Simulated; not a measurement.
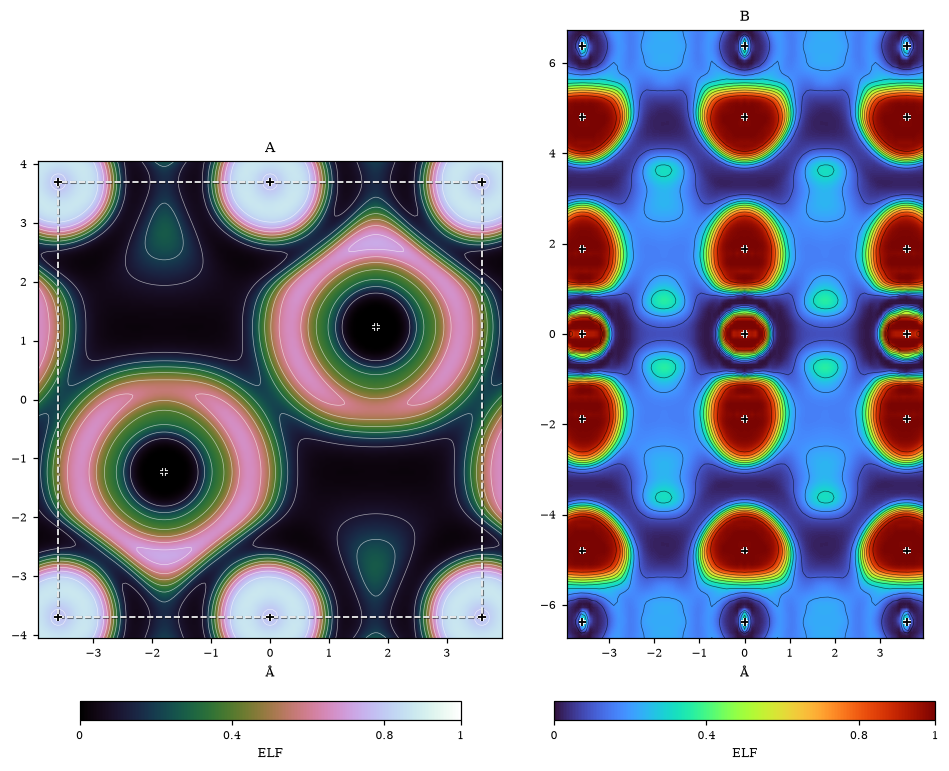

The electron localisation function of 2 systems, each on a plane through atoms (crosses mark nuclei in the plane).

These are results of DFT, r2SCAN+rVV10, plane waves, PAW, not measurements.

System 1: LuSb, the (110) plane of the conventional cell. Space group P6₃/mmc; started from the NiAs prototype, which need not be the ambient phase.

```
CELL_PARAMETERS angstrom
4.26987 0.00000 0.00000
-2.13494 3.69782 0.00000
0.00000 0.00000 7.19268
ATOMIC_POSITIONS crystal
Lu 0.00000 0.00000 0.00000
Lu 0.00000 0.00000 0.50000
Sb 0.33333 0.66667 0.25000
Sb 0.66667 0.33333 0.75000
```

System 2: LiGaH4, the (010) plane of the conventional cell. Space group R-3m; a cell that goes back to a database of computed crystals (as listed there, or changed since), not necessarily the ambient phase; started from the BaSrI4-166 prototype, which need not be the ambient phase.

```
Li Ga H
1.0
     3.59392    0.00000    0.00000
    -1.79696    3.11243    0.00000
     0.00000    0.00000   12.76754
Li Ga H
3 3 12
Direct
  0.00000 0.00000 0.00000
  0.66667 0.33333 0.33333
  0.33333 0.66667 0.66667
  0.33333 0.66667 0.16667
  0.00000 0.00000 0.50000
  0.66667 0.33333 0.83333
  0.33333 0.66667 0.29071
  0.00000 0.00000 0.62405
  0.66667 0.33333 0.95738
  0.66667 0.33333 0.18554
  0.33333 0.66667 0.51887
  0.00000 0.00000 0.85220
  0.00000 0.00000 0.14780
  0.66667 0.33333 0.48113
  0.33333 0.66667 0.81446
  0.33333 0.66667 0.04262
  0.00000 0.00000 0.37595
  0.66667 0.33333 0.70929
```

Match each panel to its system.

Answer. Panel A is system 1, LuSb: the plane holds Lu and Sb. Lu–Sb (3.05 Å): the ELF peaks at about 0.65 in the valence shell of Sb, 1.3 Å from its nucleus, and is about 0.50 at the midpoint. Panel B is system 2, LiGaH4: the plane holds Li, Ga and H. Ga–H (1.58 Å): the ELF climbs to about 1 towards the hydrogen.

Wall times: r2SCAN+rVV10 single point (6 atoms), 19 s on 2 threads of AMD EPYC 7R43 (Zen 3); r2SCAN+rVV10 relaxation (4 atoms), 83 s on 2 threads of Arm Neoverse N1. Launch command: `dft run input.yaml --threads 2 --pin off --max-ram 2211MiB --backend cpu --events-out ev --progress --plain --runs-dir out`. The times give a sense of scale, and aren't a controlled comparison. The hosts were shared, and the program was a development build.
